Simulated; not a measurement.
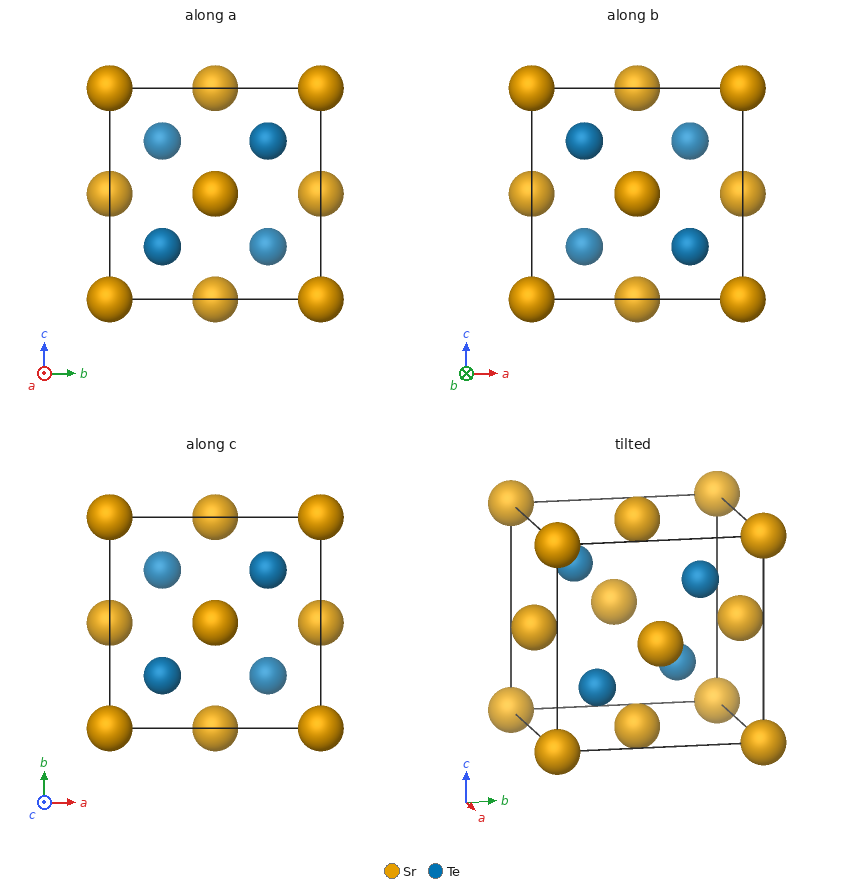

The crystal in a spheres-only representation, seen along the a axis, along the b axis, along the c axis and slightly off an axis. Thin lines show the conventional unit cell, with boundary atoms drawn in all their periodic places.

Lattice parameters: a = 7.3148 Å, b = 7.3148 Å, c = 7.3148 Å, α = 90.000°, β = 90.000°, γ = 90.000°.

Give the structure in the form of a CIF with its space group and independent sites.

```cif
data_structure
_symmetry_space_group_name_H-M 'F -4 3 m'
_symmetry_Int_Tables_number 216
_cell_length_a 7.3148
_cell_length_b 7.3148
_cell_length_c 7.3148
_cell_angle_alpha 90.000
_cell_angle_beta 90.000
_cell_angle_gamma 90.000
_cell_volume 391.39
loop_
_atom_site_label
_atom_site_type_symbol
_atom_site_symmetry_multiplicity
_atom_site_Wyckoff_symbol
_atom_site_fract_x
_atom_site_fract_y
_atom_site_fract_z
_atom_site_occupancy
Sr1 Sr 4 a 0.0000 0.0000 0.0000 1
Te1 Te 4 d 0.2500 0.2500 0.7500 1
```

Provenance: a structure type filled with these elements by a generator (whether the compound takes this form wasn't checked). The cell was then strained or its atoms displaced on purpose. A calculation with the program used it as input.

Timing: the r2SCAN single point behind this (2 atoms in its input) took 2.8 s (wall time) on 4 threads (processor not recorded). The program was a development build.
